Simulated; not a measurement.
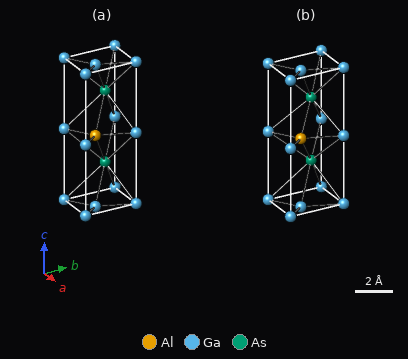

The structure of a crystal of AlGa3As2 (a generated structure, set up in P-6m2) (coarse preliminary run) before (left) and after (right) a relaxation, at one scale.

A ball-and-stick model of the cell of the calculation, seen slightly off an axis.

Level of theory: DFT PBE, scalar-relativistic, plane waves, PAW.

Input file:
```yaml
crystal:
  lattice:
    - [4.07715566, 0.0, 0.0]
    - [-2.03857783, 3.53092038, 0.0]
    - [0.0, 0.0, 8.04840398]
  atoms:
    - { symbol: Al, position: [0.66666667, 0.33333333, 0.5] }
    - { symbol: Ga, position: [0.66666667, 0.33333333, 0.0] }
    - { symbol: Ga, position: [0.0, 0.0, 0.5] }
    - { symbol: Ga, position: [0.0, 0.0, 0.0] }
    - { symbol: As, position: [0.33333333, 0.66666667, 0.75200784] }
    - { symbol: As, position: [0.33333333, 0.66666667, 0.24799216] }
basis:
  ecutwfc: 420
kpoints:
  mp_grid: { grid: [6, 6, 2] }
hamiltonian:
  xc: pbe
scf:
  occupations: { method: gaussian, width: 0.1 }
  lower_state_search: "off"
output:
  forces: true
  stress: true
  eigenvalues: true
relax:
  adjacent_minimum: "off"
  f_tol: 0.04
  max_steps: 70
  cell: { stress_tol: 0.4 }
```

Launched with:
```bash
dft run input.yaml --threads 1 --pin off --max-ram 2560MiB --backend cpu --events-out ev --progress --plain --runs-dir out
```

### What changed between the two?

The largest moves relative to the cell, 0.16 Å, are those of As5 and As6. As5 goes along −c. Al and Ga stay in place. The drawn cell changes as follows: a = b 4.077 → 4.280 Å (+5.0 %), c 8.048 → 7.733 Å (−3.9 %); the volume changes by +5.9 %. Some distances before and after: Ga2–As5 3.086 → 3.230 Å, Al1–Ga3 2.354 → 2.471 Å, Ga2–Ga4 2.354 → 2.471 Å, Al1–As5 3.107 → 3.050 Å. The space group stays P-6m2 (No. 187). After 3 accepted moves (4 points after the start) the energy has fallen by 0.536 eV per cell of the calculation. The largest force component goes from 0.56 to 0.019 eV/Å. The pressure goes from 5.88 to 0.12 GPa. At 1 point the geometry stayed and the basis and grid were re-selected for the new cell (energy shift of 2.4 meV per cell of the calculation at most each time). Cost: 36 s on 1 thread of AMD EPYC 7R43 64-Core Processor (Zen 3) (shared host), peak memory 0.44 GiB.

Limits of the set-up: the k-point mesh may be coarse for a cell with partly filled bands.
